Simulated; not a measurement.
**Geometry relaxation, with input and output: TaSi$_{2}$**

TaSi$_{2}$ (Fm-3m, 3 atoms in the cell), computed with DFT PBE, scalar-relativistic, plane waves, PAW, no spin polarisation.

The structure was made by a generator, so it may or may not be a known phase. Figures and captions count atoms from 1; the log counts them from 0 in places.

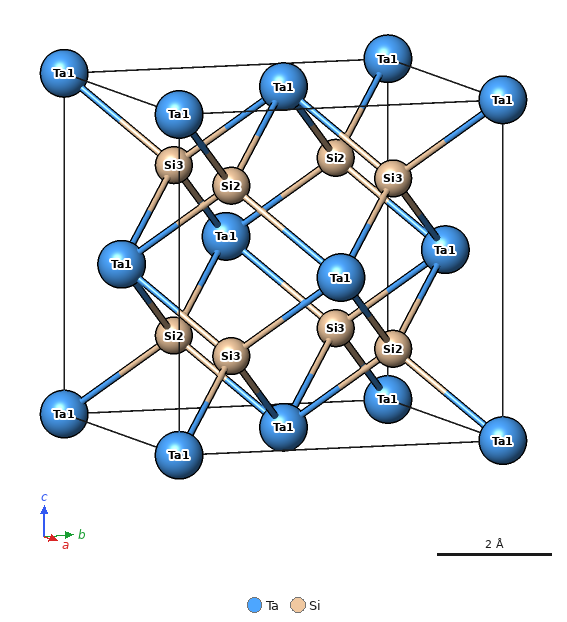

**Figure 1.** The structure as given in the input (ball-and-stick view of the cell 4 times as large as that of the calculation, set on its symmetry axes, seen slightly off an axis; atoms are numbered from 1 in the order of the input). An atom can appear more than once, as a periodic image. Near neighbours in the periodic cell (some may lie outside the picture): Ta has 8 Si at 2.63 Å; Si has 4 Ta at 2.63 Å.

**Results in brief**

| quantity | value |
| --- | --- |
| outcome | converged |
| space group (tolerance 0.01 Å) | Fm-3m (225) |
| electrons treated | 21 |
| free energy | −11202.5886 eV |
| Fermi energy | 11.013 eV |
| gap on the k-point mesh | none (metallic) |
| pressure | 0.04 GPa |
| final volume | 55.64 Å³ |
| largest force (length of the vector) at the end | under 0.001 eV/Å |
| final cell | a = 4.285 Å, b = 4.285 Å, c = 4.285 Å, α = 60.00°, β = 60.00°, γ = 60.00° |
| hardware | 1 thread of Arm Neoverse V2, 24 GiB of memory available, shared host |
| wall time | 17 s |
| peak memory | 0.38 GiB |

Spin–orbit coupling is left out, which matters for Ta.

**The input**
```yaml
crystal:
  lattice:
    - [0.0, 3.0312130484, 3.0312130484]
    - [3.0312130484, 0.0, 3.0312130484]
    - [3.0312130484, 3.0312130484, 0.0]
  atoms:
    - { symbol: Ta, position: [0.0, 0.0, 0.0] }
    - { symbol: Si, position: [0.25, 0.25, 0.25] }
    - { symbol: Si, position: [0.75, 0.75, 0.75] }
basis:
  ecutwfc: 420
kpoints:
  mp_grid: { grid: [14, 14, 14] }
hamiltonian:
  xc: pbe
scf:
  occupations: { method: gaussian, width: 0.1 }
output:
  forces: true
  stress: true
  eigenvalues: true
  write_density: true
  write_potential: true
  elf: true
  volumetric_format: npy
relax:
  adjacent_minimum: "off"
  f_tol: 0.01
  max_steps: 80
  cell: { stress_tol: 0.05 }
```

Command:
```bash
dft run input.yaml --threads 1 --pin off --max-ram 2560MiB --backend cpu --events-out ev --progress --plain --runs-dir out
```

**Log**
```
Engine: dft, aarch64-unknown-linux-gnu
Pseudopotentials: kind: paw
Pseudopotential: Ta, paw, valence charge 13, recommended cutoff 420 eV (normal), Ta.paw
Pseudopotential: Si, paw, valence charge 4, recommended cutoff 420 eV (normal), Si.paw
Functional definition: PBE
  parameter kappa = 0.804
  parameter beta = 0.06672455060314922
  exchange = pbe_x(kappa = kappa, mu = beta*pi^2/3)
  correlation = pbe_c(beta = beta)
Crystal: 3 atoms, lattice volume = 55.703 Å³
Basis set: ecut = 420 eV, 1067 PW (Γ), exchange–correlation on 60×60×60 points (8 copies of the dense FFT grid, shifted against one another)
Bands: 15, of which v1, the nominal top of the filled ones, is band 11 counted from 1 (10 counted from 0)
Symmetry: 48 space group operations
Space group: Fm-3m (ITA 225), of the structure as read, at distance tolerance 3.8e-5 Å
k-points: 104 of 2744
Non-local potential: Ta, projectors of the file, l = 0: 3, l = 1: 2, l = 2: 2, l = 3: 1
Non-local potential: Si, projectors of the file, l = 0: 2, l = 1: 2, l = 2: 2
PAW form: soft (Blöchl's): semilocal exchange-correlation on the pseudo side does not see the compensation charge
PAW one-centre angular grid: Ta, 590 points (default); XC on 64 Gauss nodes
PAW one-centre angular grid: Si, 110 points (default); XC on 64 Gauss nodes
Initial density: superposition of atomic densities (neutral atoms: chi_scale 0, normalization atom), corrected by the library's trained network
Initial wavefunctions: pseudopotential atomic-orbital guess
Functional: x = pbe(κ = 0.804, μ = 0.2195149727645171), c = pbe(β = 0.06672455060314922)
SCF iter   1: F=—  HF=-11202.594747 eV  |F-HF|=—  |Δ(HF+E_count)|=         —  Δρ=5.66e-3  dr2=3.38e-2  ethr=1.77e-3  ⟨swp⟩=5.4  Hψ=9118  notcnv=0
preconditioner: auto → Kerker (q_TF=auto, 2.319 Å⁻¹)  [metal: Δε(μ)=0.049 eV  Ē_g=6.499 eV  σ=0.100 eV  W_gap=0.27  n_scr=14 (ndim 8)  ℏωp=17.9 eV  f_vac=0.000  D(μ)=2.55/eV (n_scr^D=14)]
SCF iter   2: F=—  HF=-11202.588778 eV  |F-HF|=—  |Δ(HF+E_count)|=   5.97e-3  Δρ=2.23e-3  dr2=3.00e-3  ethr=1.61e-4  ⟨swp⟩=1.1  Hψ=2416  notcnv=0
SCF iter   3: F=—  HF=-11202.588582 eV  |F-HF|=—  |Δ(HF+E_count)|=   1.95e-4  Δρ=8.77e-4  dr2=3.72e-4  ethr=1.43e-5  ⟨swp⟩=2.0  Hψ=1791  notcnv=0
SCF iter   4: F=—  HF=-11202.588550 eV  |F-HF|=—  |Δ(HF+E_count)|=   3.23e-5  Δρ=1.32e-4  dr2=1.63e-5  ethr=1.77e-6  ⟨swp⟩=2.4  Hψ=2248  notcnv=0
SCF iter   5: F=—  HF=-11202.588560 eV  |F-HF|=—  |Δ(HF+E_count)|=   1.01e-5  Δρ=4.09e-5  dr2=1.83e-6  ethr=7.77e-8  ⟨swp⟩=2.0  Hψ=2242  notcnv=0
SCF iter   6: F=-11202.588562 eV  HF=-11202.588561 eV  |F-HF|=1.86e-7  |Δ(HF+E_count)|=   1.21e-6  Δρ=1.02e-5  dr2=6.15e-8  ethr=4.76e-10  ⟨swp⟩=8.3  Hψ=11505  notcnv=0
SCF 1 converged in 6 iterations: F = -11202.588562 eV  dr2 = 6.15e-8
  greatest PAW one-centre occupation: 1.000 electrons in one spin orbital (limit 2), on the Ta atom at site 0 (counted from 0), in its partial waves of l = 0
relax step   1: F+E_penalty+E_count = -11202.58856164 eV  Δ(F+E_penalty+E_count) = +0.000e0 eV  max|allowed force component| = 4.318e-17 eV/Å  Δτ_max = 0.0000 Å  P = -0.089 GPa  Ω = 55.703 Å³  (6 SCF iters, dr2 threshold 1.00e-7 eV, accepted)
Crystal: 3 atoms, lattice volume = 55.638 Å³
Initial density: handed on by an earlier stage of this run
Initial wavefunctions: those handed on with the density
iter 1 solved again at ethr=5.98e-8 eV; its pass at ethr=3.10e-3 eV (dr2=1.26e-5 eV) is discarded
SCF iter   1: F=—  HF=-11202.588576 eV  |F-HF|=—  |Δ(HF+E_count)|=         —  Δρ=9.57e-5  dr2=1.21e-5  ethr=5.98e-8  ⟨swp⟩=2.0  Hψ=9568  notcnv=0
preconditioner: auto → Kerker (q_TF=auto, 2.319 Å⁻¹)  [metal: Δε(μ)=0.015 eV  Ē_g=6.525 eV  σ=0.100 eV  W_gap=0.08  n_scr=14 (ndim 8)  ℏωp=17.9 eV  f_vac=0.000  D(μ)=2.68/eV (n_scr^D=26)]
SCF iter   2: F=—  HF=-11202.588585 eV  |F-HF|=—  |Δ(HF+E_count)|=   8.41e-6  Δρ=3.50e-5  dr2=1.55e-6  ethr=5.75e-8  ⟨swp⟩=2.2  Hψ=1918  notcnv=0
SCF iter   3: F=—  HF=-11202.588585 eV  |F-HF|=—  |Δ(HF+E_count)|=   1.08e-7  Δρ=1.85e-5  dr2=4.18e-7  ethr=7.40e-9  ⟨swp⟩=1.6  Hψ=1794  notcnv=0
SCF iter   4: F=—  HF=-11202.588585 eV  |F-HF|=—  |Δ(HF+E_count)|=   1.60e-7  Δρ=5.82e-6  dr2=3.34e-8  ethr=1.99e-9  ⟨swp⟩=2.1  Hψ=2188  notcnv=0
SCF iter   5: F=-11202.588585 eV  HF=-11202.588585 eV  |F-HF|=1.20e-10  |Δ(HF+E_count)|=   1.64e-8  Δρ=1.40e-6  dr2=1.85e-9  ethr=9.44e-11  ⟨swp⟩=8.0  Hψ=8544  notcnv=0
SCF 2 converged in 5 iterations: F = -11202.588585 eV  dr2 = 1.85e-9
relax step   2: F+E_penalty+E_count = -11202.58858479 eV  Δ(F+E_penalty+E_count) = -2.316e-5 eV  max|allowed force component| = 1.419e-16 eV/Å  Δτ_max = 0.0000 Å  P = +0.037 GPa  Ω = 55.638 Å³  energy of the carried Pulay correction = +1.238e-5 eV  (5 SCF iters, dr2 threshold 1.98e-8 eV, accepted)
Initial wavefunctions: pseudopotential atomic-orbital guess (no wavefunctions were taken with the density)
iter 1 solved again at ethr=1.05e-8 eV; its pass at ethr=3.10e-3 eV (dr2=2.20e-6 eV) is discarded
SCF iter   1: F=—  HF=-11202.588565 eV  |F-HF|=—  |Δ(HF+E_count)|=         —  Δρ=1.71e-6  dr2=2.10e-9  ethr=1.05e-8  ⟨swp⟩=4.1  Hψ=14661  notcnv=0
preconditioner: auto → Kerker (q_TF=auto, 2.319 Å⁻¹)  [metal: Δε(μ)=0.014 eV  Ē_g=6.525 eV  σ=0.100 eV  W_gap=0.08  n_scr=14 (ndim 8)  ℏωp=17.9 eV  f_vac=0.000  D(μ)=2.69/eV (n_scr^D=26)]
SCF iter   2: F=—  HF=-11202.588576 eV  |F-HF|=—  |Δ(HF+E_count)|=   1.05e-5  Δρ=8.59e-7  dr2=3.80e-10  ethr=9.99e-12  ⟨swp⟩=3.1  Hψ=2697  notcnv=0
SCF iter   3: F=—  HF=-11202.588576 eV  |F-HF|=—  |Δ(HF+E_count)|=  4.75e-10  Δρ=4.14e-7  dr2=1.34e-10  ethr=1.81e-12  ⟨swp⟩=2.1  Hψ=1989  notcnv=0
SCF iter   4: F=-11202.588576 eV  HF=-11202.588576 eV  |F-HF|=5.46e-12  |Δ(HF+E_count)|=  2.66e-10  Δρ=1.15e-7  dr2=8.77e-12  ethr=1.00e-12  ⟨swp⟩=5.2  Hψ=8099  notcnv=0
SCF 3 converged in 4 iterations: F = -11202.588576 eV  dr2 = 8.77e-12
relax step   3: F+E_penalty+E_count = -11202.58857568 eV  Δ(F+E_penalty+E_count) = +9.115e-6 eV  max|allowed force component| = 1.912e-16 eV/Å  Δτ_max = 0.0000 Å  P = +0.037 GPa  Ω = 55.638 Å³  stress off target by 3.66e-2 GPa  SCF on the basis re-selected at this cell (its energy is not comparable with the rows above)  (4 SCF iters)
```

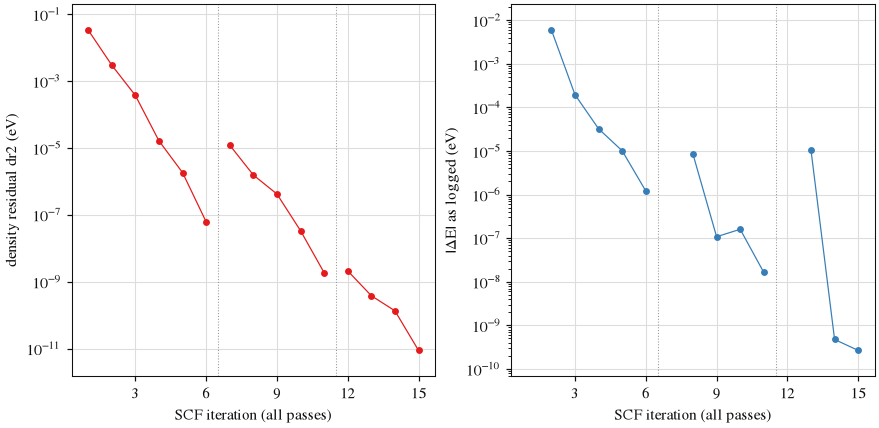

**Figure 2.** Convergence of the self-consistent field: density residual dr2 and size of the energy change against the SCF iteration. The dotted lines part the SCF passes of the relaxation: geometry steps, rejected trials and re-solves on a re-selected basis. The passes take 6, 5 and 4 iterations.

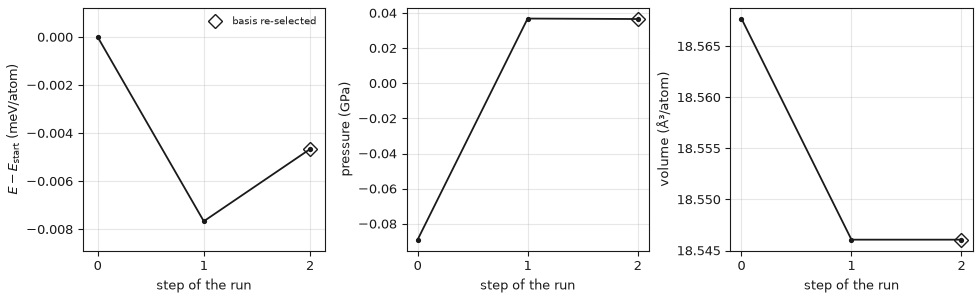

**Figure 3.** Progress of the relaxation, step by step (the first geometry is step 0 here and step 1 in the log). The atoms keep their places relative to the cell (all moves are under 0.005 Å). The volume changes by −0.1 %, with a = b = c 6.062 → 6.060 Å (0.0 %). The space group stays Fm-3m (No. 225). The energy falls by next to nothing (0.0 meV per atom) in 1 geometry step. All forces vanish by symmetry, so only the cell relaxes. Pressure: −0.09 GPa at the start and 0.04 GPa at the end. A last SCF at the same geometry on a re-selected plane-wave basis shifts the energy by +0.0 meV per atom.

```
basis re-selected at this cell: Δ(F+E_penalty+E_count) = +9.115e-6 eV, ΔP = -0.000 GPa vs the last step (what re-selecting the basis moved, of the pressure what is left beyond the Pulay correction that the steps carried, after the strain that the cell walked since its last selection, with what the two solves' SCF thresholds leave and, on support functions, any second-order correction that the steps lacked; it is no measure of the basis error at this ecutwfc). This SCF's stress stands 3.66e-2 GPa from its target on what of the cell is left free (relax.cell.stress_tol is 5.00e-2 GPa) and its largest allowed force component is 1.91e-16 eV/Å (relax.f_tol is 1.00e-2 eV/Å): within both
SCF converged after 4 iterations
Free energy (F): -11202.588576 eV
Harris-Foulkes:  -11202.588576 eV  (|F-HF|=5.46e-12)
Internal energy: -11202.575141 eV  (E = F + TS)
E sigma→0 (E₀):  -11202.581858 eV
Entropy (-TS):   -0.013435 eV (-4.478 meV/atom)
Fermi energy:    11.012641 eV
--- Per-component energies (eV) ---
  E_band       = -164.771044
  E_kinetic    = 446.921282
  E_local      = -998.994510  (includes V_loc(G=0)·N_el)
  E_nonlocal   = 66.699786
  E_hartree    = 367.837631
  E_xc         = -328.694609
  E_vxc        = -297.368487  (∫ρ·V_xc dr)
  E_paw        = -9421.860800  (= ΣΔE_a)
  E_vpaw       = -117.704542  (= ΣTr[D̂ρ^β])
  E_aug_tail   = 0.000168  (compensation charges beyond the density's cutoff)
  E_ewald      = -1334.484089
  E_smearing   = -0.013435  (= −TS)
  E_closure    = -0.000000  (closes the sum)
  Σ components = -11202.588576   (vs F -11202.588576, Δ=0.00e0)
--- Forces (eV/Å), atoms counted from 1 ---
  atom   1  Ta    -0.00000000    -0.00000000    -0.00000000
  atom   2  Si    -0.00000000    -0.00000000     0.00000000
  atom   3  Si    -0.00000000     0.00000000    -0.00000000
  max |Σ_I F_I| component: 1.48e-16 eV/Å
--- Stress (GPa, compression-positive) ---
        0.036560       0.000000       0.000000
       -0.000000       0.036560      -0.000000
        0.000000      -0.000000       0.036560
  P = ⅓ Tr σ = 0.0366 GPa (0.366 kbar)
--- Band table (eV; the first three rows and the last of 104) ---
  k-point 0: bands = ["-56.6720", "-23.2648", "-23.2648", "-23.2648", "-0.3682", "7.0371", "7.0371", "7.0371", "8.1467", "10.7378", "10.7378", "14.4239", "14.4239", "14.4239", "15.3711"]
  k-point 1: bands = ["-56.6719", "-23.2663", "-23.2650", "-23.2650", "-0.3007", "6.5659", "7.0754", "7.0754", "8.6831", "10.6475", "10.6475", "14.1909", "14.4953", "14.4953", "14.9042"]
  k-point 2: bands = ["-56.6719", "-23.2704", "-23.2656", "-23.2656", "-0.1014", "5.8459", "7.1839", "7.1839", "9.5756", "10.4415", "10.4415", "13.2766", "14.3648", "14.3648", "14.4380"]
  k-point 103: bands = ["-56.6714", "-23.2874", "-23.2832", "-23.2760", "3.2345", "3.4242", "5.6248", "6.4321", "9.2597", "9.7740", "10.5641", "11.5931", "12.7924", "16.1276", "16.2483"]
--- Relaxed structure (2 steps of the walk, 2 accepted, 1 SCFs on fresh bases) ---
  F+E_penalty+E_count = -11202.58857568 eV   max|allowed force component| = 1.912e-16 eV/Å   (the final SCF, on the basis selected at the relaxed cell)
  cell:  # Å, volume = 55.6382 Å³
    - [-7.643058049343385e-35, 3.0300350235244995, 3.0300350235244995]
    - [3.0300350235244995, 2.547686016447795e-35, 3.0300350235244995]
    - [3.0300350235244995, 3.0300350235244995, -7.643058049343385e-35]
  atoms:
    - { symbol: Ta, position: [-2.801787910846604e-35, -5.074104090509595e-36, 5.096165412642248e-35] }
    - { symbol: Si, position: [0.25, 0.25, 0.25] }
    - { symbol: Si, position: [0.75, 0.75, 0.75] }
```

**Trajectory as extended XYZ (Å, eV, eV/Å), 3 frames, from step=1 to step=3**
```
3
Lattice="0.0000 3.0312 3.0312 3.0312 0.0000 3.0312 3.0312 3.0312 0.0000" Properties=species:S:1:pos:R:3:forces:R:3 step=1 energy=-11202.58856 pressure_GPa=-0.09
Ta    0.0000    0.0000    0.0000    0.0000   0.0000   0.0000
Si    1.5156    1.5156    1.5156    0.0000   0.0000   0.0000
Si    4.5468    4.5468    4.5468    0.0000   0.0000   0.0000
3
Lattice="0.0000 3.0300 3.0300 3.0300 0.0000 3.0300 3.0300 3.0300 0.0000" Properties=species:S:1:pos:R:3:forces:R:3 step=2 energy=-11202.58858 pressure_GPa=0.04
Ta    0.0000    0.0000    0.0000    0.0000   0.0000   0.0000
Si    1.5150    1.5150    1.5150    0.0000   0.0000   0.0000
Si    4.5451    4.5451    4.5451    0.0000   0.0000   0.0000
3
Lattice="0.0000 3.0300 3.0300 3.0300 0.0000 3.0300 3.0300 3.0300 0.0000" Properties=species:S:1:pos:R:3:forces:R:3 step=3 energy=-11202.58858 pressure_GPa=0.04
Ta    0.0000    0.0000    0.0000    0.0000   0.0000   0.0000
Si    1.5150    1.5150    1.5150    0.0000   0.0000   0.0000
Si    4.5451    4.5451    4.5451    0.0000   0.0000   0.0000
```

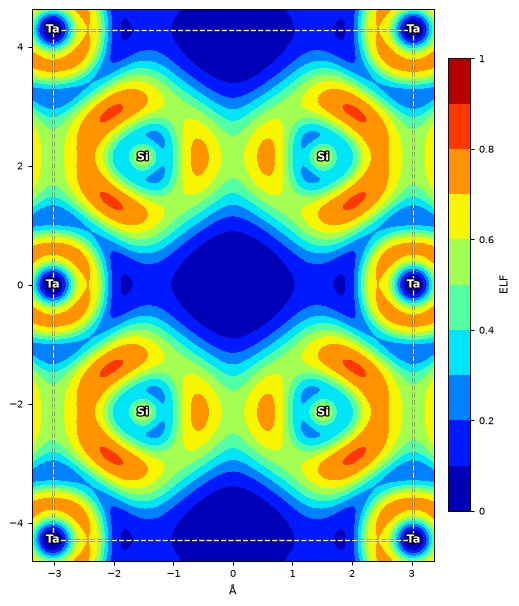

**Figure 4.** Electron localisation function on the (110) plane of the conventional cell. The section cuts through Ta and Si sites. Ta–Si (2.62 Å): the ELF is about 0.50 at the midpoint. The strong features right at Ta lie inside the PAW spheres (semicore, d or f shells) and say nothing about bonding. The fields are those of the smooth PAW valence density.
